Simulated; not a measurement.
CdTe

The calculation's input:

```
crystal:
  lattice:
    - [0.0, 3.2799551161, 3.2799551161]
    - [3.2799551161, 0.0, 3.2799551161]
    - [3.2799551161, 3.2799551161, 0.0]
  atoms:
    - { symbol: Cd, position: [0.0, 0.0, 0.0] }
    - { symbol: Te, position: [0.25, 0.25, 0.25] }
  host: atoms
kpoints:
  mp_grid: { grid: [4, 4, 4] }
  band_path:
    path:
      - [0.0, 0.0, 0.0]
      - [-0.5, -0.5, 0.0]
      - [-0.375, -0.375, 0.25]
      - [-0.375, 0.0, 0.375]
      - [0.0, 0.0, 0.5]
      - [-0.5, -0.25, 0.25]
    npoints: 1
hamiltonian:
  xc:
    exchange: pbe
    correlation: pbe
    exx: { coeff: inverse_dielectric }
scf:
  occupations: { method: fixed }
  n_extra_bands: 4
output:
  forces: true
  stress: true
  eigenvalues: true
  write_density: true
  write_potential: true
  elf: true
  volumetric_format: npy
```

Command:

```sh
dft run input.yaml --threads 4 --pin off --max-ram 7372MiB --backend cpu --events-out ev --progress --plain --runs-dir out
```

Below, planes, directions and counts refer to the conventional cell (a = 6.56 Å, b = 6.56 Å, c = 6.56 Å, α = 90.00°, β = 90.00°, γ = 90.00°).

Space group F-43m; started from the zincblende prototype, which need not be the ambient phase.

Level of theory: DFT, dielectric-dependent PBE0 (fraction 1/eps_inf of PBE), plane waves, PAW.

Q: What will maps of the valence pseudo-density and electron localisation function show?

A: Cd–Te (2.84 Å): ρ is about 0.34 e/Å³ halfway; the ELF peaks at about 0.70 in the valence shell of Te, 1.2 Å from its nucleus, and is about 0.50 at the midpoint.

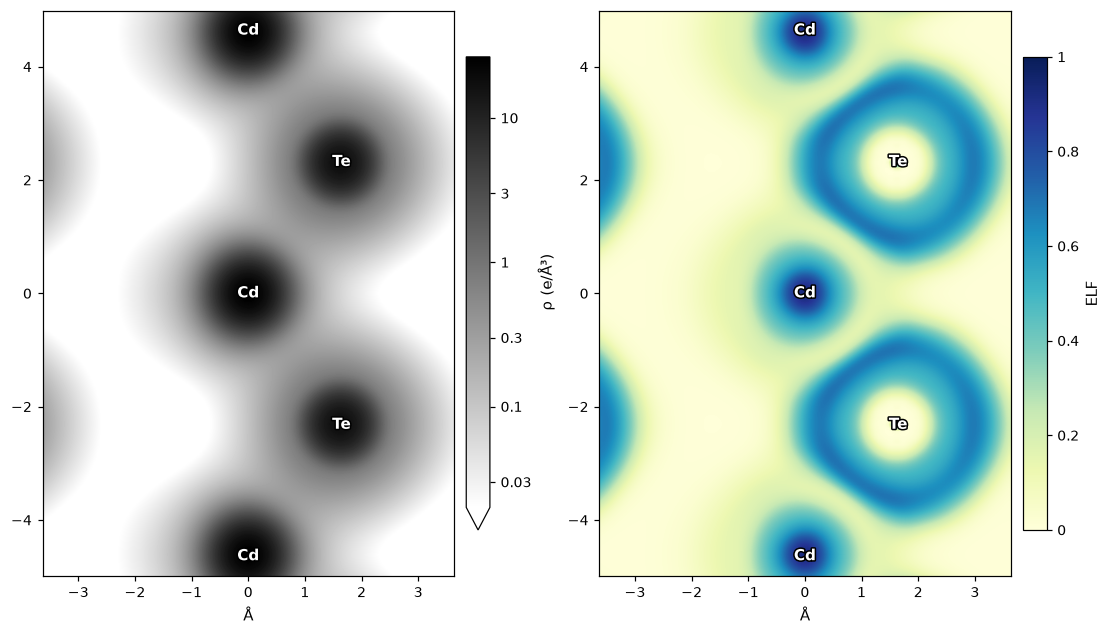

Computed valence pseudo-density and electron localisation function on the (101) plane of the conventional cell, in this order. 

In a PAW calculation such maps are meaningful between the atoms, not at the nuclei.

Cost: the run behind this (2 atoms in its input) took 26 s on 4 threads of Arm Neoverse V2, with a peak memory of 0.97 GiB. The machine was shared with other jobs. The program was a development build.
